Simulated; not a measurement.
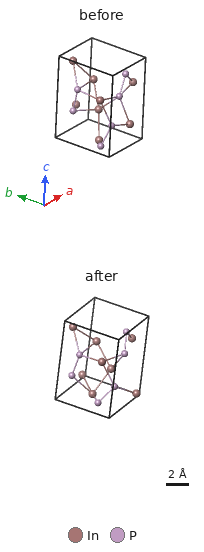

The structure of an amorphous cell of composition InP (coarse preliminary run) before (top) and after (bottom) a relaxation, at one scale.

A ball-and-stick model of the cell of the calculation, reduced to other axes, seen from a free direction. Lengths and directions refer to the drawn axes.

Case: atoms packed at random at 1.25 times the crystal's volume, relaxed further on a centred mesh.

Theory: DFT PBEsol, scalar-relativistic, plane waves, PAW. Settings: plane-wave cutoff 420 eV; k-point mesh 4 × 3 × 4; occupations gaussian; smearing width 0.1 eV; no spin polarisation; cell and atoms relaxed; force threshold 0.04 eV/Å; at most 25 steps.

Summarise the run.

Answer. The run was cut off at its time limit before the relaxation converged, so the last structure is only a point on the way. The atom that moves furthest relative to the cell is an In atom (1.21 Å roughly along [0 −1 −1]). Largest moves by element: In 1.21 Å, P 0.56 Å. The drawn cell changes as follows: a 5.817 → 5.841 Å (+0.4 %), b 6.087 → 6.341 Å (+4.2 %), c 7.961 → 7.605 Å (−4.5 %), α 83.1° → 86.9°, β 85.2° → 75.6°, γ 88.5° → 81.9°; the volume changes by −3.1 %. Among the contacts that change: In–P 4.295 → 2.651 Å, In–In 4.401 → 3.001 Å, In–In 4.496 → 3.126 Å, In–P 4.047 → 2.841 Å. Bond angles that change, for instance: In–In–In 93.7° → 144.7°, In–In–In 166.5° → 115.9°, In–In–P 124.2° → 86.5°. The energy falls by 62.8 meV per atom in 15 accepted moves (16 points after the start). Largest force component: 0.3 eV/Å at the start, 0.052 eV/Å at the end. The pressure goes from 0.61 to 0.03 GPa. The line search rejected the trial step at point 14 of the run, counted from 0.

Limits of the set-up: the periodic images lie only 5.8 Å apart, so the values are limited by the cell's size.

Cost: the PBEsol cell relaxation behind this (12 atoms in its input) was stopped at its time limit after 7.9 min of wall time on 2 threads of Arm Neoverse V2, with a peak memory of 0.73 GiB. Launch command: `dft run input.yaml --threads 2 --pin off --max-ram 5120MiB --backend cpu --events-out ev --progress --plain --runs-dir out`. The host was shared with other jobs. The program was a development build.
